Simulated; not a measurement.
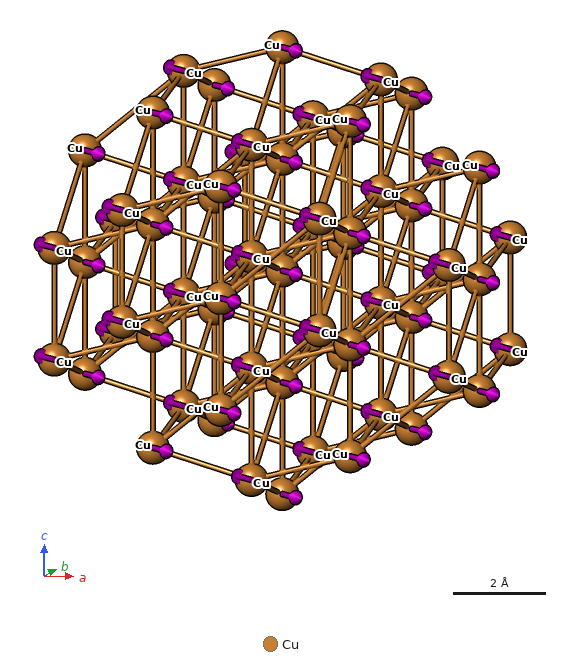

This is a relaxation of a crystal of Cu (a generated structure, set up in I4_1/amd). The starting structure is drawn; purple arrows show the displacements (the part carried along by the change of the cell is left out), magnified 5 times.

Style: ball-and-stick. Shown: the atoms within 5.8 Å of the atom that moves most (axes of the conventional cell (2 times the calculation's cell)), slightly off an axis. Lengths and directions refer to the drawn axes.

Phase: beta-Sn type.

These are results of DFT, RPBE, plane waves (420 eV) with PAW, scalar-relativistic, not measurements. Settings: plane-wave cutoff 420 eV; k-point mesh 14 × 14 × 10; occupations fermi dirac; smearing width 0.1 eV; no spin polarisation; cell and atoms relaxed; force threshold 0.01 eV/Å; at most 60 steps.

Q: What did the optimiser do to the structure, and how much energy did it gain?

A: The largest moves relative to the cell, 0.19 Å, are those of Cu atoms. The drawn cell changes as follows: a = b 4.495 → 4.979 Å (+10.8 %), c 2.454 → 2.599 Å (+5.9 %), α 90.0° → 105.1°, β 90.0° → 105.1°, γ 90.0° → 53.8°; the volume changes by +0.2 %. Near-neighbour distances that change, for instance: Cu–Cu 3.407 → 2.599 Å, Cu–Cu 2.905 → 2.600 Å, Cu–Cu 2.330 → 2.599 Å, Cu–Cu 2.454 → 2.599 Å. New near contacts form: Cu–Cu (3.41 → 2.60 Å). The space group (tolerance 0.01 Å) goes from I4_1/amd (No. 141) to P6_3/mmc (No. 194). After 26 accepted moves (29 points after the start) the energy has fallen by 357 meV per atom. The largest force component goes from 0.0011 to 0.00025 eV/Å. The pressure goes from 12.84 to −0.01 GPa. At 3 points the geometry stayed and the basis and grid were re-selected for the new cell (energy shift of 60.6 meV per atom at most each time). The run took 2.3 min on 2 threads of Intel(R) Xeon(R) 6975P-C (Granite Rapids) (shared host), peak memory 0.58 GiB.
